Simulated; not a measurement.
Given this structure, the end point of a relaxation with the program, DFT PBEsol, scalar-relativistic, plane waves, PAW; the starting structure was generated, so it need not be a known form of this composition, written in its standard cell:

```cif
data_structure
_symmetry_space_group_name_H-M 'Fm-3m'
_symmetry_Int_Tables_number 225
_cell_length_a 5.4550
_cell_length_b 5.4550
_cell_length_c 5.4550
_cell_angle_alpha 90.000
_cell_angle_beta 90.000
_cell_angle_gamma 90.000
_cell_volume 162.32
loop_
_atom_site_label
_atom_site_type_symbol
_atom_site_symmetry_multiplicity
_atom_site_Wyckoff_symbol
_atom_site_fract_x
_atom_site_fract_y
_atom_site_fract_z
_atom_site_occupancy
Ca1 Ca 4 a 0.00000 0.00000 0.00000 1
```

Predict the [001] zone-axis pattern (300 kV, kinematic, B = 0.8 Å²).

Answer. The spots form a square net with both shortest vectors at d = 2.73 Å, 90.0° apart. They are 2 0 0 and 0 2 0. The pattern has symmetry 4mm. The lattice centring (F) removes all reflections that break h + k = 2n, h + l = 2n.

Strongest reflections with d > 0.84 Å, one of each family (|F|² from tabulated Gaussian fits of the electron scattering factors, times a small damping for the curvature of the Ewald sphere):

```
  hkl  d (Å)  I (strongest = 100)
2 0 0  2.727                  100
2 2 0  1.929                   46
4 0 0  1.364                   18
4 2 0  1.220                   13
4 4 0  0.964                    5
6 0 0  0.909                    4
```

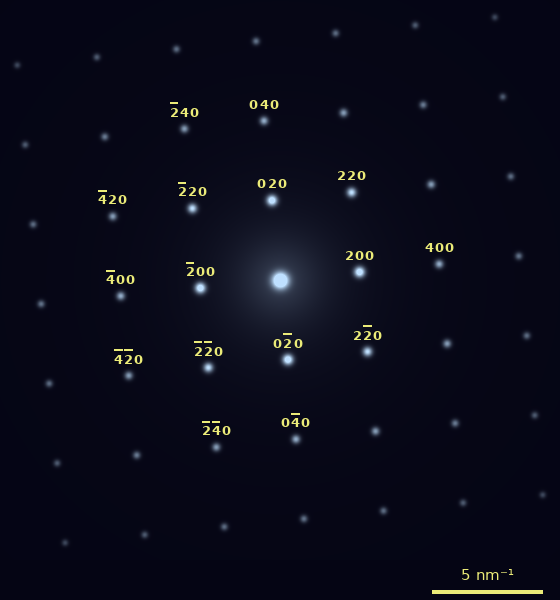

Calculated pattern, seen from the source side with [001] pointing towards the source.

The PBEsol cell relaxation behind this took 2.4 min (wall time) on one thread (processor not recorded). The program was a development build.
